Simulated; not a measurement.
## Band-structure calculation, with input and output: CdS

The run: band-structure calculation of CdS (2 atoms in the cell). Method and program: DFT PBE, scalar-relativistic, plane waves, PAW, no spin polarisation.

The structure was made by a generator, so it may or may not be a known phase.

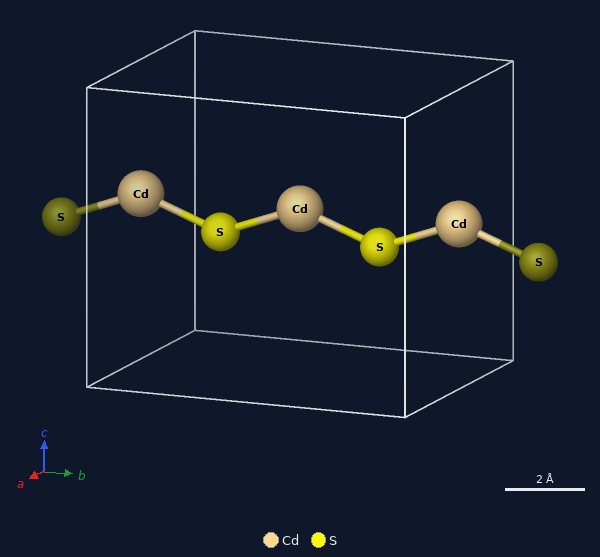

**Figure 1.** The structure (ball-and-stick view of the 2 repeat of the cell, with the vacuum cut short, seen slightly off an axis; neighbours outside the cell are drawn fainter).

### Results in brief

- outcome: converged
- electrons treated: 26
- free energy: −9156.3456 eV
- Fermi energy: −4.571 eV
- gap on the k-point mesh: 1.87 eV
- gap on the band path: 1.87 eV
- largest force (length of the vector): under 0.001 eV/Å
- hardware: 1 thread of AMD EPYC (Zen 3), 64 GiB of memory available, shared host
- wall time: 99 s
- peak memory: 0.93 GiB

### Notes

Warnings of the run: the exchange-correlation potential is rough where the density is thin.

### The input
```yaml
crystal:
  lattice:
    - [6.6757198781, 0.0, 0.0]
    - [0.0, 4.3850640206, 0.0]
    - [0.0, 0.0, 26.7429536]
  atoms:
    - { symbol: Cd, position: [0.5, 0.0, 0.3140792005] }
    - { symbol: S, position: [0.5, 0.5, 0.2842092398] }
  periodic: [true, true, false]
basis:
  ecutwfc: 420
kpoints:
  mp_grid: { grid: [4, 6, 1] }
  band_path:
    path:
      - [0.0, 0.0, 0.0]
      - [0.0, 0.5, 0.0]
      - [0.5, 0.5, 0.0]
      - [0.5, 0.0, 0.0]
      - [0.0, 0.0, 0.0]
    npoints: 14
hamiltonian:
  xc: pbe
scf:
  occupations: { method: gaussian, width: 0.02 }
  n_extra_bands: 6
output:
  forces: true
  stress: true
  eigenvalues: true
  populations: true
  dos: { projected: true, de: 0.02, nscf_kmesh: { grid: [6, 9, 1] } }
  bader: true
  write_density: true
  write_potential: true
  elf: true
  volumetric_format: npy
```

Launch command:
```bash
dft run input.yaml --threads 1 --pin off --max-ram 2048MiB --backend cpu --events-out ev --progress --plain --runs-dir out
```

### Log
```
scf.n_extra_bands = 6 over 13 filled bands (N_el = 26.0): the run solves 19 bands
Engine: dft, x86_64-unknown-linux-gnu
Pseudopotentials: kind: paw
Pseudopotential: Cd, paw, valence charge 20, recommended cutoff 420 eV (normal), Cd.paw
Pseudopotential: S, paw, valence charge 6, recommended cutoff 420 eV (normal), S.paw
Functional definition: PBE
  parameter kappa = 0.804
  parameter beta = 0.06672455060314922
  exchange = pbe_x(kappa = kappa, mu = beta*pi^2/3)
  correlation = pbe_c(beta = beta)
Crystal: 2 atoms, lattice volume = 782.859 Å³
Basis set: ecut = 420 eV, 15365 PW (Γ), exchange–correlation on 90×60×360 points (8 copies of the dense FFT grid, shifted against one another)
Bands: 19, of which v1, the nominal top of the filled ones, is band 13 counted from 1 (12 counted from 0)
Symmetry: 4 space group operations
Space group: Pmm2 (ITA 25), of the structure as read, at distance tolerance 9.2e-5 Å
k-points: 12 of 24
Non-local potential: Cd, projectors of the file, l = 0: 3, l = 1: 2, l = 2: 2, l = 3: 1
Non-local potential: S, projectors of the file, l = 0: 2, l = 1: 2, l = 2: 2
PAW form: soft (Blöchl's): semilocal exchange-correlation on the pseudo side does not see the compensation charge
PAW one-centre angular grid: Cd, 590 points (default); XC on 64 Gauss nodes
PAW one-centre angular grid: S, 110 points (default); XC on 64 Gauss nodes
Initial density: superposition of atomic densities (neutral atoms: chi_scale 0, normalization atom), corrected by the library's trained network
Initial wavefunctions: pseudopotential atomic-orbital guess
Functional: x = pbe(κ = 0.804, μ = 0.2195149727645171), c = pbe(β = 0.06672455060314922)
SCF iter   1: F=—  HF=-9156.347518 eV  |F-HF|=—  |Δ(HF+E_count)|=         —  Δρ=1.07e-3  dr2=2.26e-2  ethr=1.77e-3  ⟨swp⟩=10.3  Hψ=1681  notcnv=0
preconditioner: auto → Resta (q_TF=auto, 1.547 Å⁻¹)  ε∞=1.3  [insulator: Δε(μ)=1.853 eV  Ē_g=11.099 eV  σ=0.020 eV  W_gap=1.00  n_scr=44 (ndim 8)  ℏωp=5.6 eV  f_vac=0.871  D(μ)=0.00/eV (n_scr^D=0)  ε∞_Penn≈1.3  vacuum switching on, ρ_ref=8.9e-3 e/Å³]
SCF iter   2: F=—  HF=-9156.345165 eV  |F-HF|=—  |Δ(HF+E_count)|=   2.35e-3  Δρ=4.83e-4  dr2=3.74e-3  ethr=8.69e-5  ⟨swp⟩=3.8  Hψ=558  notcnv=0  defer=17
SCF iter   3: F=—  HF=-9156.345120 eV  |F-HF|=—  |Δ(HF+E_count)|=   4.46e-5  Δρ=1.94e-4  dr2=7.59e-4  ethr=1.44e-5  ⟨swp⟩=2.9  Hψ=384  notcnv=0  defer=17
SCF iter   4: F=—  HF=-9156.345518 eV  |F-HF|=—  |Δ(HF+E_count)|=   3.98e-4  Δρ=1.25e-4  dr2=1.89e-4  ethr=2.92e-6  ⟨swp⟩=4.0  Hψ=413  notcnv=0  defer=17
SCF iter   5: F=—  HF=-9156.345584 eV  |F-HF|=—  |Δ(HF+E_count)|=   6.65e-5  Δρ=5.10e-5  dr2=3.94e-5  ethr=7.29e-7  ⟨swp⟩=3.3  Hψ=331  notcnv=0  defer=17
SCF iter   6: F=—  HF=-9156.345578 eV  |F-HF|=—  |Δ(HF+E_count)|=   6.32e-6  Δρ=8.90e-6  dr2=9.83e-7  ethr=1.52e-7  ⟨swp⟩=2.3  Hψ=340  notcnv=0  defer=17
SCF iter   7: F=-9156.345579 eV  HF=-9156.345579 eV  |F-HF|=2.47e-10  |Δ(HF+E_count)|=   5.18e-7  Δρ=1.85e-6  dr2=2.40e-8  ethr=3.85e-10  ⟨swp⟩=20.8  Hψ=2099  notcnv=0
SCF 1 converged in 7 iterations: F = -9156.345579 eV  dr2 = 2.40e-8
  greatest PAW one-centre occupation: 1.000 electrons in one spin orbital (limit 2), on the Cd atom at site 0 (counted from 0), in its partial waves of l = 0
```

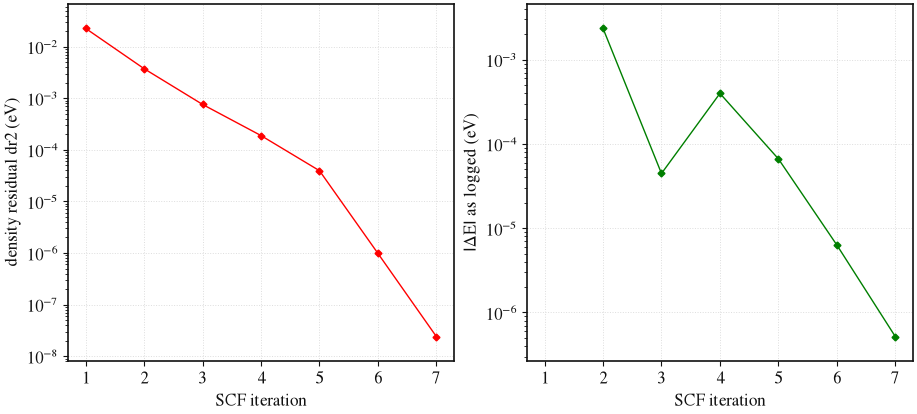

**Figure 2.** Convergence of the self-consistent field: density residual dr2 and size of the energy change against the SCF iteration. The residual falls at every step.

```
NSCF: frozen V_eff on 57 k-points
NSCF: frozen V_eff on 20 k-points
WARN: The output density's exchange-correlation potential varies sharply where the density is thin. Do not read a vacuum level from v_tot or v_xc, or from such a field of the output density. On a cell that repeats whose density bears no net charge and no dipole along the vacuum's axis use v_es (v_loc + v_h of the components); under efield.dipole_correction with no amplitude use v_es + v_field, which holds any external_charges[].barrier, or the levels of the report's work_function block, which leave it out; under a non-zero efield.amplitude the vacuum is tilted and has no level; on a cell that repeats and bears such a dipole with no correction it is tilted too, and efield.dipole_correction with no amplitude gives each side of its ramp a level where efield: is served; in a cell that repeats whose density bears a net charge (total_charge, or a fill off its count) it is curved and has none; of a slab under crystal.periodic whose density bears no net charge use v_es, which has a level on each side, short of where the two are joined; of another it falls or rises all the way out and has none; of a slab beside external_charges read slab_vacuum_level instead, which it has where they leave it neutral. The grid or the basis barely resolves most such structure, and the values can differ between equally converged runs; as a rule a tighter scf.convergence.dr2_threshold does not remove it. Where the density itself ripples (under the LDA too) a higher basis.ecutwfc lessens it. The files hold the spikes' plane waves up to the density's cutoff. Files: v_tot_of_output_density and the like, and their columns of v_z.tsv (output.write_potential); v_xc_of_output_density and the like, and their columns of v_comp_z.tsv (output.write_potential_components). Measured: with its Gaussian average of σ = 0.25 Å subtracted twice, the exchange-correlation potential is over 0.1 eV at 3147 of the grid points where the equally averaged density (valence and model cores) is under 1e-3 e/Å³, and 0.991 eV at the most among them, at an averaged density of 3.3e-4 e/Å³. The input density's (outcome.potential() and, of a run that writes arrays, v_tot and v_xc) is over 0.1 eV, so measured, at 3131 points of its own thin density, 0.985 eV at the most. See output.write_potential in the manual, Limitations
SCF converged after 7 iterations
Free energy (F): -9156.345579 eV
Harris-Foulkes:  -9156.345579 eV  (|F-HF|=2.47e-10)
Internal energy: -9156.345579 eV  (E = F + TS)
E sigma→0 (E₀):  -9156.345579 eV
Fermi energy:    -4.571232 eV
--- Per-component energies (eV) ---
  E_band       = -833.829676
  E_kinetic    = 609.659837
  E_local      = -18197.633582  (includes V_loc(G=0)·N_el)
  E_nonlocal   = 61.297501
  E_hartree    = 8772.005997
  E_xc         = -272.233450
  E_vxc        = -306.699182  (∫ρ·V_xc dr)
  E_paw        = -4683.097500  (= ΣΔE_a)
  E_vpaw       = -544.458094  (= ΣTr[D̂ρ^β])
  E_aug_tail   = 0.000015  (compensation charges beyond the density's cutoff)
  E_ewald      = 4553.655605
  E_smearing   = -0.000000  (= −TS)
  E_closure    = -0.000000  (closes the sum)
  Σ components = -9156.345579   (vs F -9156.345579, Δ=0.00e0)
--- Forces (eV/Å), atoms counted from 1 ---
  atom   1  Cd     0.00000000    -0.00000000    -0.00010729
  atom   2  S      0.00000000     0.00000000     0.00008343
  max |Σ_I F_I| component: 2.39e-5 eV/Å
--- 2D stress c σ (N/m, compression-positive) ---
        0.016016       0.000000       0.000000
        0.000000      -0.001276       0.000000
        0.000000       0.000000       0.000000
  P = ½ c Tr σ = 0.0074 N/m
--- Band table (eV; the first three rows and the last of 12) ---
  k-point 0: bands = ["-107.4099", "-68.5119", "-68.4673", "-68.4360", "-17.2431", "-13.6425", "-13.2807", "-13.2605", "-13.2416", "-12.7626", "-6.9719", "-6.8685", "-6.2632", "-3.6346", "-1.4452 (-1.4455°)", "-0.4451", "-0.0365", "-0.0130", "0.4153"]
  k-point 1: bands = ["-107.4099", "-68.5119", "-68.4673", "-68.4360", "-17.1222", "-13.7064", "-13.2737", "-13.2722", "-13.2515", "-12.7831", "-7.8291", "-6.6542", "-6.0992", "-3.0311", "-0.9964 (-0.9973°)", "-0.2833", "-0.2396", "0.0914", "0.6520"]
  k-point 2: bands = ["-107.4099", "-68.5119", "-68.4673", "-68.4361", "-16.8489", "-13.8097", "-13.3144", "-13.2647", "-13.2517", "-12.9076", "-8.8016", "-6.3857", "-5.7266", "-2.8016", "-0.8188 (-0.8188°)", "-0.0971 (-0.1021°)", "0.1450", "0.7062", "1.5021"]
  k-point 11: bands = ["-107.4099", "-68.5119", "-68.4673", "-68.4362", "-16.6908", "-13.8504", "-13.3364", "-13.2611", "-13.2508", "-13.0221", "-9.1412", "-6.2271", "-5.5405", "-2.8511", "-1.6195", "0.7494 (0.7494°)", "1.2898 (1.2897°)", "1.7810", "1.8541"]
  ° read free of the cell's end (the report's vacuum.weakly_bound_levels)
--- Löwdin populations: 2 sites ---
  site symbol       q [e]
     0     Cd     18.8220
     1      S      6.9899
  spilling = 0.007235 (of n_electrons = 26.000000)
--- Bader charges: 2 sites ---
  site symbol  charge [e]  shift [e]
     0     Cd      0.7552     0.0030
     1      S     -0.7552     0.0030
  estimated error of the sums over rays = 1.5e-4 e
```

### File bader_charges.tsv
```
# site	symbol	x_ang	y_ang	z_ang	partial_charge_e	electrons	volume_ang3	relative_density_drop	shared_charge_e	partial_wave_shift_e
# quadrature_error_electrons = 1.5e-4
0	Cd	3.3379	0.0000	8.3994	0.75518	47.24482	30.61	-	0.75518	0.00297
1	S	3.3379	2.1925	7.6006	-0.75518	16.75518	38.83	-	-0.75518	0.00297
```

### File populations.tsv
```
# site	symbol	l	j	q
# orbitals = lowdin
# n_electrons = 26.000000
# spilling = 0.007235
0	Cd	0_4S	-	1.996970
0	Cd	0_5S	-	0.883330
0	Cd	1_4P	-	5.998440
0	Cd	2_4D	-	9.943308
1	S	0_3S	-	1.890069
1	S	1_3P	-	5.099784
```

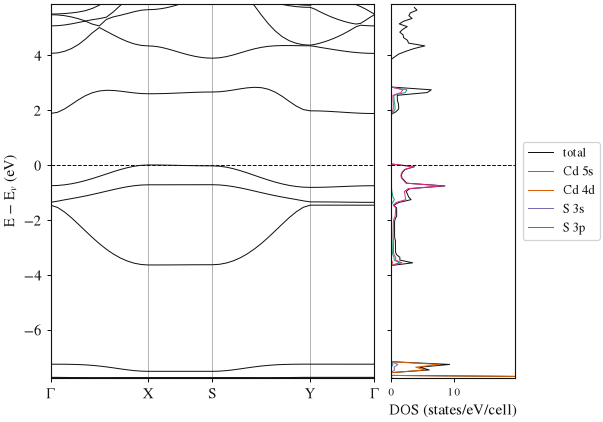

**Figure 3.** Band structure along Γ–X–S–Y–Γ and density of states (projected on Löwdin-orthogonalised atomic shells), with energies from the valence-band top. There is a gap of 1.87 eV on this path, indirect, from X to Γ.

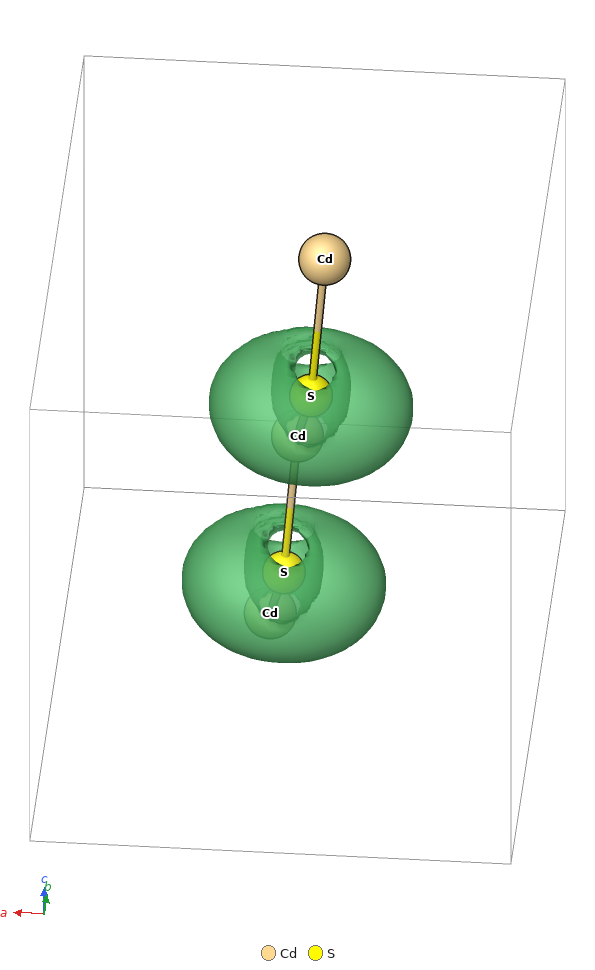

**Figure 4.** Isosurface of the electron localisation function at 0.8 (green), seen at an oblique angle. Only the valence region is drawn (cores and ρ < 0.01 e/Å³ removed). Sticks mark near contacts. Counts are for one cell; the picture repeats the cell along the surface. Along the contacts the grid gives the following. Cd–S (2.33 Å): the ELF is about 0.35 at the midpoint. The fields are those of the smooth PAW valence density.

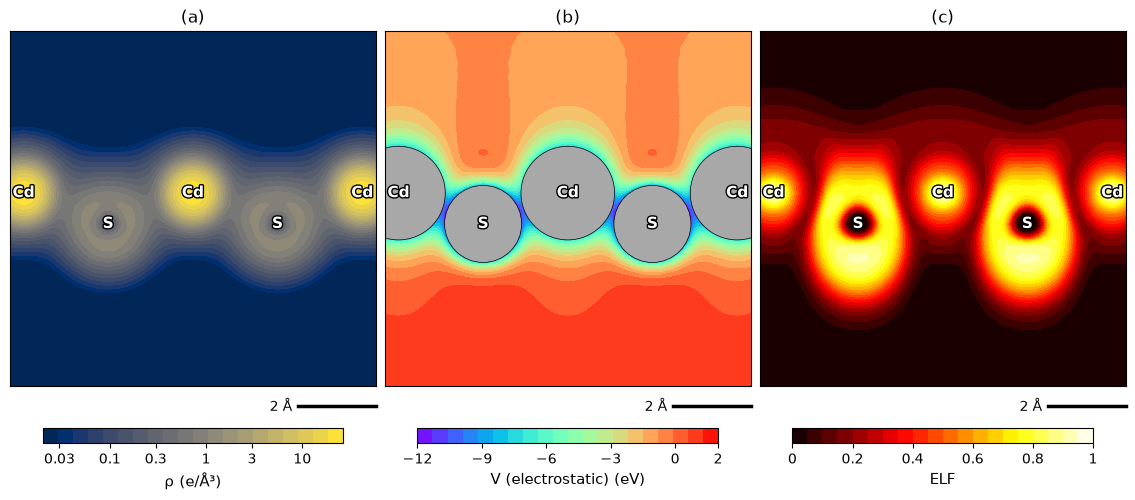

**Figure 5.** (a) valence charge density (pseudo); (b) electrostatic potential (local pseudopotential plus Hartree) felt by an electron; (c) ELF on the (100) plane of the calculation cell, a cut from vacuum to vacuum. Grey discs, where drawn, cover atomic cores. The section cuts through Cd and S sites. Cd–S (2.33 Å): ρ at the midpoint is about 0.6 e/Å³; the ELF is about 0.35 at the midpoint. The density dies away to nearly zero in the vacuum. The strong features right at Cd lie inside the PAW spheres (semicore, d or f shells) and say nothing about bonding.
